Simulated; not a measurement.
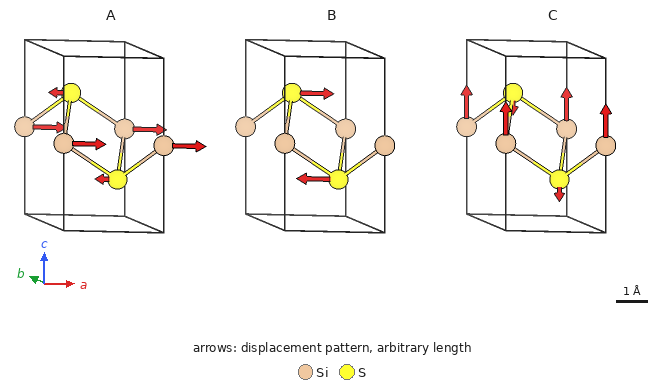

Three optical modes of solid SiS2 (a generated structure) at the zone centre, in no order (one member of each degenerate set). Displacements are drawn as red arrows; their common scale and sign are arbitrary. Style: ball-and-stick. Shown: the cell of the calculation, slightly off an axis.

Theory: DFT PBE+D3(BJ), scalar-relativistic, plane waves, PAW. Set-up: plane-wave cutoff 420 eV; k-point mesh 12 × 12 × 6; occupations fixed; no spin polarisation.

Frequencies are those without the non-analytic (LO–TO) term.

Question: Rank the modes by frequency, softest first.

Answer: B (235 cm⁻¹), A (354 cm⁻¹), C (571 cm⁻¹). B, E_g: The Si atoms stay at rest; all motion is along a; atoms of one kind move against one another, with no net shift of their sublattice. A, E_u: The Si sublattice moves against the S sublattice, along a; the kinetic energy is shared as Si 70 %, S 30 %. C, A₂u: The Si sublattice moves against the S sublattice, along c; the kinetic energy is shared as Si 70 %, S 30 %.

The PBE+D3(BJ) phonon run behind this took 5.8 min (wall time) on one thread of Intel Xeon Platinum 8488C (Sapphire Rapids), with a peak memory of 0.99 GiB. The host was shared with other jobs. The program was a development build.
